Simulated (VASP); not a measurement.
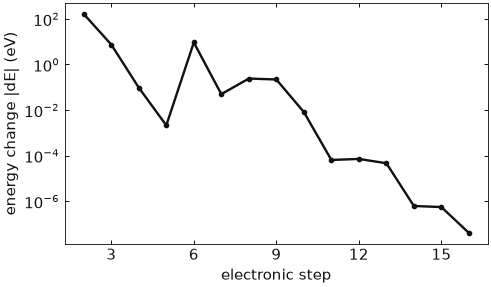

The plot shows the electronic steps of a calculation: energy change |dE|.

The run: BaF$_{2}$ (R-3m, 3 atoms in the cell), by DFT, r2SCAN, plane waves, PAW in VASP 6.6.1; cutoff 520 eV, 8×8×8 k-mesh, Gaussian smearing of 0.01 eV.

Q: Did the calculation converge?

A: Converged, in 16 steps. The energy change falls unevenly and jumps up by a factor of two or more twice on the way down, most sharply at step 6 (by about 4 orders of magnitude). The jump at step 6 comes where the charge density, held fixed for the first 5 steps, starts to be updated.

The r2SCAN single point behind this (3 atoms in its input) took 4.2 min on one MPI rank of Intel Xeon Platinum 8488C. Command: `mpirun -np 1 vasp_std`. The host was shared with other jobs.
